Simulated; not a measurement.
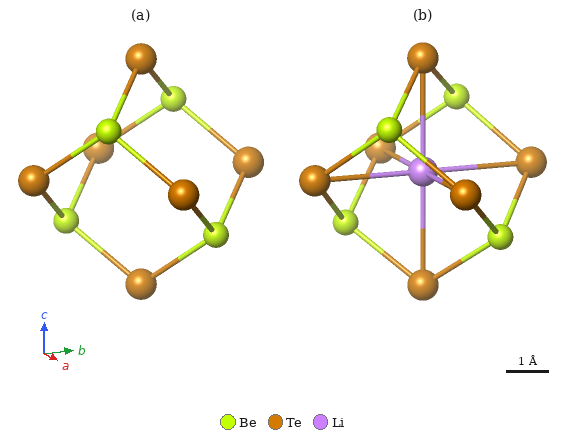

Left: perfect BeTe. Right: the same region with one point defect, after relaxing the atoms in a supercell of 64 sites. A ball-and-stick model of the atoms within 3.3 Å of one point, seen slightly off an axis.

Method: DFT, PBEsol, PAW, plane waves. (plane-wave cutoff 420 eV; k-point mesh 1 × 1 × 1; mesh shifted by (0.25, 0.25, 0.25); no spin polarisation) Fermi-Dirac smearing of 0.01 eV. A uniform background neutralises the charged cell. The axes drawn are those of the host's conventional cell.

Question: Which defect is it?

Answer: An extra lithium atom is put between the host's atoms (an interstitial).

The charge state of the cell is +1.

Question: What does the relaxation do around it?

Answer: The Li atom starts with 4 Be at 2.42 to 2.43 Å, 6 Te at 2.80 Å around its place and ends with 4 Be at 2.51 to 2.52 Å, 6 Te at 2.82 to 2.83 Å. Of the host's atoms, a beryllium atom moves furthest from its site, by 0.09 Å.

Limits of the set-up: the cell is charged, on a uniform background, and energies carry no finite-size correction.

The PBEsol relaxation behind this (65 atoms in its input) took 6 s (wall time) on one NVIDIA GB300 GPU, with 8 threads of Arm Neoverse V2. Launch command: `dft run in.yaml --threads 8 --pin off --max-ram 118750MiB --runs-dir r --events-out ev --progress --plain --backend cuda --devices 0,`. The machine was shared, and the program was a development build.
